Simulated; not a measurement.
# CaCrO3: a changed input and its effect

System: CaCrO3 (Pm-3m, 5 atoms in the cell).
Method of run 1: DFT with PBE, PAW plane waves, Ueff = 6.16 eV on Cr d, spin-polarised.

The structure is a generated one, with these elements put on the sites of a known structure type; it need not be a known phase. Text and figures count atoms from 1; the logs count them from 0 in places.

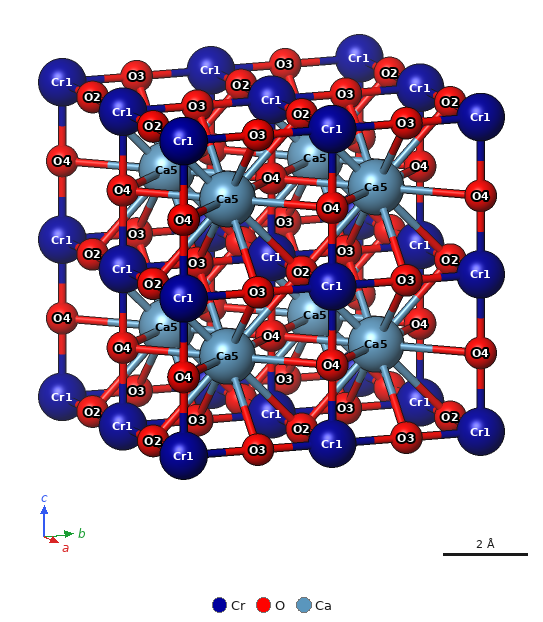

Figure 1. The structure as given in the input (ball-and-stick view of the cell of the calculation, repeated 2 × 2 × 2, seen slightly off an axis; atoms are numbered from 1 in the order of the input).

### Input file, run 1
```yaml
crystal:
  lattice:
    - [3.83503794, 0.0, 0.0]
    - [0.0, 3.83503794, 0.0]
    - [0.0, 0.0, 3.83503794]
  atoms:
    - { symbol: Cr, position: [0.0, 0.0, 0.0], spin: 2.2 }
    - { symbol: O, position: [0.5, 0.0, 0.0] }
    - { symbol: O, position: [0.0, 0.5, 0.0] }
    - { symbol: O, position: [0.0, 0.0, 0.5] }
    - { symbol: Ca, position: [0.5, 0.5, 0.5] }
kpoints:
  mp_grid: { grid: [5, 5, 5], shift: [0, 0, 0] }
magnetization:
  spin_polarized: true
scf:
  occupations: { method: fermi_dirac }
hamiltonian:
  pseudopotentials: { kind: paw }
  xc: pbe
  hubbard:
    projectors: all-electron-ortho-atomic
    sites: [{ species: Cr, l: d, u_eff: 6.16 }]
basis:
  ecutwfc: 420
output:
  forces: true
  stress: true
  eigenvalues: true
relax:
  max_steps: 40
  cell: {}
```

Launched with:
```bash
dft run input.yaml --threads 1 --pin off --max-ram 2560MiB --backend cpu --events-out ev --progress --plain --runs-dir out
```

Hardware: 1 thread of Arm Neoverse V2, 128 GiB of memory available, shared host.

### Output, shortened to warnings, some set-up lines, iterations and results (run 1)
```
Basis set: ecut = 420 eV, 1141 PW (Γ), exchange–correlation on 54×54×54 points (8 copies of the dense FFT grid, shifted against one another)
Symmetry: 48 space group operations
k-points: 10 of 125
Initial density: superposition of atomic densities (chi_scale 0.1, normalization cell, long waves kept (reshape's long-wave potential 0.00 eV rms))
[...]
SCF iter   1: F=—  HF=-6896.153181 eV  |F-HF|=—  |Δ(HF+E_count)|=         —  Δρ=6.49e-2 (↑4.17e-2 ↓6.49e-2)  dr2=7.33e0  dr2_m=2.69e-1  M=2.000 μB ∫|m|=2.531 μB  β_m=1.00  …
SCF iter   2: F=—  HF=-6895.794143 eV  |F-HF|=—  |Δ(HF+E_count)|=   3.59e-1  Δρ=3.31e-2 (↑2.38e-2 ↓3.31e-2)  dr2=2.31e0  dr2_m=6.28e-2  M=2.000 μB ∫|m|=2.784 μB  β_m=1.00  …
SCF iter   3: F=—  HF=-6895.680131 eV  |F-HF|=—  |Δ(HF+E_count)|=   1.14e-1  Δρ=2.14e-2 (↑2.14e-2 ↓1.35e-2)  dr2=4.51e-1  dr2_m=5.49e-2  M=2.006 μB ∫|m|=3.060 μB  β_m=1.00  …
SCF iter   4: F=—  HF=-6895.771532 eV  |F-HF|=—  |Δ(HF+E_count)|=   9.14e-2  Δρ=1.65e-2 (↑1.65e-2 ↓1.05e-2)  dr2=4.35e-1  dr2_m=8.57e-3  M=2.000 μB ∫|m|=2.984 μB  β_m=0.30  …
SCF iter   5: F=—  HF=-6895.891260 eV  |F-HF|=—  |Δ(HF+E_count)|=   1.20e-1  Δρ=2.56e-2 (↑2.56e-2 ↓6.03e-3)  dr2=4.81e-1  dr2_m=5.99e-2  M=2.044 μB ∫|m|=3.344 μB  β_m=1.00  …
[... 92 lines ...]
SCF iter   4: F=-6896.104004 eV  HF=-6896.104004 eV  |F-HF|=6.77e-9  |Δ(HF+E_count)|=   7.37e-8  Δρ=3.07e-6 (↑3.07e-6 ↓8.81e-7)  dr2=7.68e-9  dr2_m=8.51e-10  M=2.012 μB …
SCF iter   1: F=—  HF=-6896.104004 eV  |F-HF|=—  |Δ(HF+E_count)|=         —  Δρ=7.84e-6 (↑4.15e-6 ↓7.84e-6)  dr2=1.70e-8  dr2_m=1.58e-8  M=2.012 μB ∫|m|=3.552 μB  …
SCF iter   2: F=—  HF=-6896.103988 eV  |F-HF|=—  |Δ(HF+E_count)|=   1.51e-5  Δρ=1.72e-4 (↑1.72e-4 ↓5.95e-5)  dr2=9.56e-6  dr2_m=2.15e-6  M=2.012 μB ∫|m|=3.552 μB  …
SCF iter   3: F=—  HF=-6896.104004 eV  |F-HF|=—  |Δ(HF+E_count)|=   1.51e-5  Δρ=3.16e-5 (↑3.16e-5 ↓8.03e-6)  dr2=5.45e-7  dr2_m=1.19e-7  M=2.012 μB ∫|m|=3.552 μB  …
SCF iter   4: F=-6896.104004 eV  HF=-6896.104004 eV  |F-HF|=2.10e-9  |Δ(HF+E_count)|=   3.05e-8  Δρ=1.81e-6 (↑1.81e-6 ↓4.71e-7)  dr2=2.39e-9  dr2_m=2.90e-10  M=2.012 μB …
a single-point calculation of the run's input, under the relaxation's own `scf.mixing.negative_modes` where the relaxation goes by `scf.lower_state_search: light` itself or types `scf.max_iter`, was made at the relaxed geometry, from the atoms, in 32 SCF iterations in all. It converged +0.0 meV …
SCF converged after 7 iterations
Magnetization: 2.0120 μB (22.0060 up, 19.9940 down)
Absolute magnetization: 3.5514 μB (∫|ρ↑−ρ↓|, with the PAW one-centre terms)
Spin contamination: 0.6336 ħ² per cell (⟨S²⟩ above its minimum at these occupations)
Per-site moments (μB) at R_I (Å): [(2.244386392869676, 0.7973288141095036), (-0.2337810557933444, 0.7973288141095036), (-0.23378105579334396, 0.7973288141095036), (-0.23378105579334416, 0.7973288141095036), (0.012589834084266631, 1.1275932225845164)]
Free energy (F): -6896.104004 eV
Harris-Foulkes:  -6896.104004 eV  (|F-HF|=5.46e-12)
Internal energy: -6895.957992 eV  (E = F + TS)
E sigma→0 (E₀):  -6896.030998 eV
Entropy (-TS):   -0.146011 eV (-29.202 meV/atom)
Fermi energy:    9.032475 eV
--- Per-component energies (eV) ---
  E_band       = -373.402509
  E_kinetic    = 1140.356697
  E_local      = -3312.281446  (includes V_loc(G=0)·N_el)
  E_nonlocal   = 285.333029
  E_hartree    = 1277.642986
  E_xc         = -497.847680
  E_vxc        = -631.159808  (∫ρ·V_xc dr)
  E_hubbard    = 3.917524  (on-site DFT+U / exact-exchange correction)
  E_vhub       = -5.272102  (the Hubbard potential's part of the band-sum identity)
  E_paw        = -2525.107500  (= ΣΔE_a)
  E_vpaw       = -405.672876  (= ΣTr[D̂ρ^β])
  E_aug_tail   = 0.007957  (compensation charges beyond the density's cutoff)
  E_ewald      = -3267.979559
  E_smearing   = -0.146011  (= −TS)
  E_closure    = 0.000000  (closes the sum)
  Σ components = -6896.104004   (vs F -6896.104004, Δ=0.00e0)
--- Forces (eV/Å), atoms counted from 1 ---
  atom   1  Cr     0.00000000    -0.00000000     0.00000000
  atom   2  O      0.00000000     0.00000000     0.00000000
  atom   3  O      0.00000000    -0.00000000     0.00000000
  atom   4  O      0.00000000     0.00000000    -0.00000000
  atom   5  Ca     0.00000000     0.00000000     0.00000000
  max |Σ_I F_I| component: 9.27e-30 eV/Å
--- Stress (GPa, compression-positive) ---
        0.017552       0.000000       0.000000
        0.000000       0.017552       0.000000
        0.000000       0.000000       0.017552
  P = ⅓ Tr σ = 0.0176 GPa (0.176 kbar)
[...]
```

The input of run 2 differs as follows (lines with − go, lines with + come):
```diff
+  dispersion: d4
+  f_tol: 0.1
+  max_displacement: 0.3
+accuracy: low
```

What does this change do to the results?

The total energies belong to different models, so their difference says nothing on which is more stable or more accurate. The volume per atom goes from 11.55 to 11.31 Å³.

### Output, shortened to warnings, some set-up lines, iterations and results (run 2)
```
Basis set: ecut = 420 eV, 1141 PW (Γ), exchange–correlation on 54×54×54 points (8 copies of the dense FFT grid, shifted against one another)
Symmetry: 48 space group operations
k-points: 10 of 125
Initial density: superposition of atomic densities (chi_scale 0.1, normalization cell, long waves kept (reshape's long-wave potential 0.00 eV rms))
[...]
SCF iter   1: F=—  HF=-6897.123621 eV  |F-HF|=—  |Δ(HF+E_count)|=         —  Δρ=6.49e-2 (↑4.17e-2 ↓6.49e-2)  dr2=7.33e0  dr2_m=2.69e-1  M=2.000 μB ∫|m|=2.531 μB  β_m=1.00  …
SCF iter   2: F=—  HF=-6896.764584 eV  |F-HF|=—  |Δ(HF+E_count)|=   3.59e-1  Δρ=3.31e-2 (↑2.38e-2 ↓3.31e-2)  dr2=2.31e0  dr2_m=6.28e-2  M=2.000 μB ∫|m|=2.784 μB  β_m=1.00  …
SCF iter   3: F=—  HF=-6896.650572 eV  |F-HF|=—  |Δ(HF+E_count)|=   1.14e-1  Δρ=2.14e-2 (↑2.14e-2 ↓1.35e-2)  dr2=4.51e-1  dr2_m=5.49e-2  M=2.006 μB ∫|m|=3.060 μB  β_m=1.00  …
SCF iter   4: F=—  HF=-6896.741972 eV  |F-HF|=—  |Δ(HF+E_count)|=   9.14e-2  Δρ=1.65e-2 (↑1.65e-2 ↓1.05e-2)  dr2=4.35e-1  dr2_m=8.57e-3  M=2.000 μB ∫|m|=2.984 μB  β_m=0.30  …
SCF iter   5: F=—  HF=-6896.861700 eV  |F-HF|=—  |Δ(HF+E_count)|=   1.20e-1  Δρ=2.56e-2 (↑2.56e-2 ↓6.03e-3)  dr2=4.81e-1  dr2_m=5.99e-2  M=2.044 μB ∫|m|=3.344 μB  β_m=1.00  …
[... 69 lines ...]
SCF iter   4: F=-6897.061574 eV  HF=-6897.061574 eV  |F-HF|=8.29e-9  |Δ(HF+E_count)|=   1.06e-7  Δρ=3.75e-6 (↑3.75e-6 ↓8.27e-7)  dr2=9.89e-9  dr2_m=1.31e-9  M=2.011 μB …
SCF iter   1: F=—  HF=-6897.061574 eV  |F-HF|=—  |Δ(HF+E_count)|=         —  Δρ=2.25e-6 (↑2.25e-6 ↓1.70e-6)  dr2=8.07e-10  dr2_m=1.82e-9  M=2.011 μB ∫|m|=3.460 μB  …
SCF iter   2: F=—  HF=-6897.061577 eV  |F-HF|=—  |Δ(HF+E_count)|=   3.67e-6  Δρ=1.67e-4 (↑1.67e-4 ↓6.39e-5)  dr2=3.04e-5  dr2_m=1.59e-6  M=2.011 μB ∫|m|=3.461 μB  …
SCF iter   3: F=—  HF=-6897.061574 eV  |F-HF|=—  |Δ(HF+E_count)|=   3.65e-6  Δρ=1.33e-5 (↑1.33e-5 ↓3.49e-6)  dr2=1.55e-7  dr2_m=1.37e-8  M=2.011 μB ∫|m|=3.460 μB  …
SCF iter   4: F=-6897.061574 eV  HF=-6897.061574 eV  |F-HF|=7.46e-11  |Δ(HF+E_count)|=   1.71e-8  Δρ=4.00e-7 (↑4.00e-7 ↓1.05e-7)  dr2=9.52e-11  dr2_m=1.49e-11  M=2.011 μB …
a single-point calculation of the run's input, under the relaxation's own `scf.mixing.negative_modes` where the relaxation goes by `scf.lower_state_search: light` itself or types `scf.max_iter`, was made at the relaxed geometry, from the atoms, in 31 SCF iterations in all. It converged +0.0 meV …
SCF converged after 7 iterations
Magnetization: 2.0110 μB (22.0055 up, 19.9945 down)
Absolute magnetization: 3.4595 μB (∫|ρ↑−ρ↓|, with the PAW one-centre terms)
Spin contamination: 0.5870 ħ² per cell (⟨S²⟩ above its minimum at these occupations)
Per-site moments (μB) at R_I (Å): [(2.200704930836986, 0.7917655388650703), (-0.21952057180586132, 0.7917655388650703), (-0.21952057180586124, 0.7917655388650703), (-0.21952057180586135, 0.7917655388650703), (0.011942352887295296, 1.1197255632826244)]
Free energy (F): -6897.061574 eV
Harris-Foulkes:  -6897.061574 eV  (|F-HF|=1.36e-11)
Internal energy: -6896.915228 eV  (E = F + TS)
E sigma→0 (E₀):  -6896.988401 eV
Entropy (-TS):   -0.146345 eV (-29.269 meV/atom)
Fermi energy:    9.342376 eV
--- Per-component energies (eV) ---
  E_band       = -362.033258
  E_kinetic    = 1142.186673
  E_local      = -3279.145716  (includes V_loc(G=0)·N_el)
  E_nonlocal   = 285.370784
  E_hartree    = 1266.187737
  E_xc         = -498.399616
  E_vxc        = -631.926436  (∫ρ·V_xc dr)
  E_hubbard    = 4.037351  (on-site DFT+U / exact-exchange correction)
  E_vhub       = -5.069353  (the Hubbard potential's part of the band-sum identity)
  E_paw        = -2525.251125  (= ΣΔE_a)
  E_vpaw       = -405.832722  (= ΣTr[D̂ρ^β])
  E_aug_tail   = 0.008009  (compensation charges beyond the density's cutoff)
  E_ewald      = -3290.941748
  E_disp       = -0.967578  (pairwise vdW)
  E_smearing   = -0.146345  (= −TS)
  E_closure    = 0.000000  (closes the sum)
  Σ components = -6897.061574   (vs F -6897.061574, Δ=0.00e0)
--- Forces (eV/Å), atoms counted from 1 ---
  atom   1  Cr     0.00000000    -0.00000000     0.00000000
  atom   2  O      0.00000000    -0.00000000    -0.00000000
  atom   3  O      0.00000000    -0.00000000    -0.00000000
  atom   4  O     -0.00000000     0.00000000    -0.00000000
  atom   5  Ca    -0.00000000     0.00000000    -0.00000000
  max |Σ_I F_I| component: 7.99e-29 eV/Å
--- Stress (GPa, compression-positive) ---
        0.024644      -0.000000      -0.000000
       -0.000000       0.024644       0.000000
       -0.000000       0.000000       0.024644
[...]
```

### The two runs side by side

```csv
quantity,run 1,run 2
outcome,converged,converged
free energy per atom (eV),−1379.2208,−1379.4123
"energy per atom, smearing taken to zero (eV)",−1379.2062,−1379.3977
net moment of the cell (μB),2.01,2.01
absolute moment of the cell (μB),3.55,3.46
pressure (GPa),0.02,0.02
volume per atom (Å³),11.55,11.31
largest force (eV/Å),0.000,0.000
irreducible k-points,10,10
wall time (shared host),51 s,49 s
```

For run 2: These settings are looser than, or depart from, a standard set-up, so the numbers are not reference values for this system. The input asks for low accuracy.
